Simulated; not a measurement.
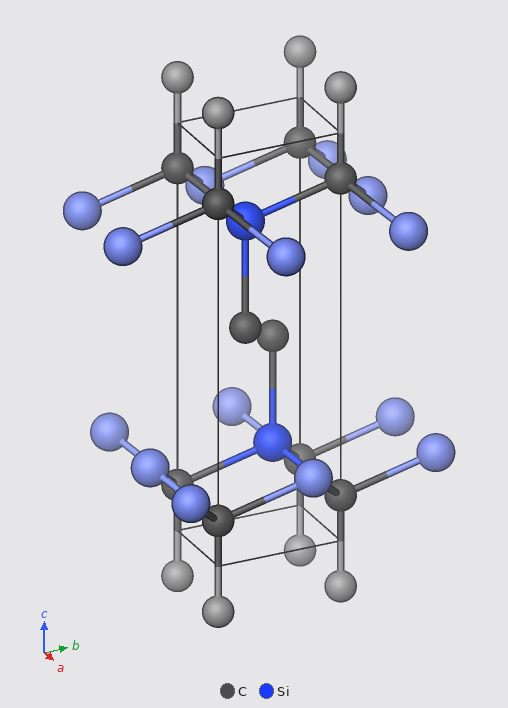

Ball-and-stick representation of a periodic structure, projected slightly off an axis. Atoms at the boundary of the conventional unit cell (the box) are drawn once for each face, edge or corner they touch. Neighbours across the faces are drawn wherever a bond reaches them, in fainter colours.

SiC$_{2}$, space group P-3m1 (No. 164), a = 2.938 Å, b = 2.938 Å, c = 7.226 Å, α = 90.00°, β = 90.00°, γ = 120.00°. Starting structure: a structure type filled with these elements by a generator (whether the compound takes this form wasn't checked). Earlier steps of the study may have refined or changed the cell and positions. It was the input of a calculation with the program.

This one geometry was computed with an electronic-structure code (DFT, plane waves, PAW) at four levels of theory: r2SCAN, PBE0, HSE06 and PBE. It was relaxed beforehand with r2SCAN.

**Which level gives the highest pressure at this volume, and what does that say about its equilibrium volume?**

Highest: PBE (3.2 GPa), which points to the largest equilibrium volume. Lowest, with the smallest volume: PBE0 (-2.7 GPa) and HSE06 (-2.5 GPa). Levels within 0.5 GPa of each other can't be told apart.

**How does the band gap change with the level of theory?**

PBE: a gap of 1.59 eV, indirect; r2SCAN: a gap of 1.79 eV, indirect; HSE06: a gap of 2.54 eV, indirect; PBE0: a gap of 3.27 eV, indirect.

**Collect the results in a table.**

| level | cutoff (eV) | k-mesh of the run's cell | gap (eV) | pressure (GPa) |
| --- | --- | --- | --- | --- |
| r2SCAN | 500 | 12×12×4 | 1.79 | 0.0 |
| PBE0 | 420 | 6×6×2 | 3.27 | -2.7 |
| HSE06 | 420 | 6×6×2 | 2.54 | -2.5 |
| PBE | 420 | 12×12×4 | 1.59 | 3.2 |

Gaps are taken on the k-mesh, the band path or extra points of each run.

Wall times with 6 atoms in the input: PBE band structure, 1.7 s; r2SCAN single point, 3.1 s; PBE0 single point, 19 s; HSE06 single point, 20 s. They ran on 4 threads of Arm Neoverse V1. Launch command: `dft run input.yaml --threads 4 --pin off --max-ram 6451MiB --backend cpu --events-out ev --progress --plain --runs-dir out`. This isn't a like-for-like benchmark. The hosts were shared, so the times are rough. The program was a development build.
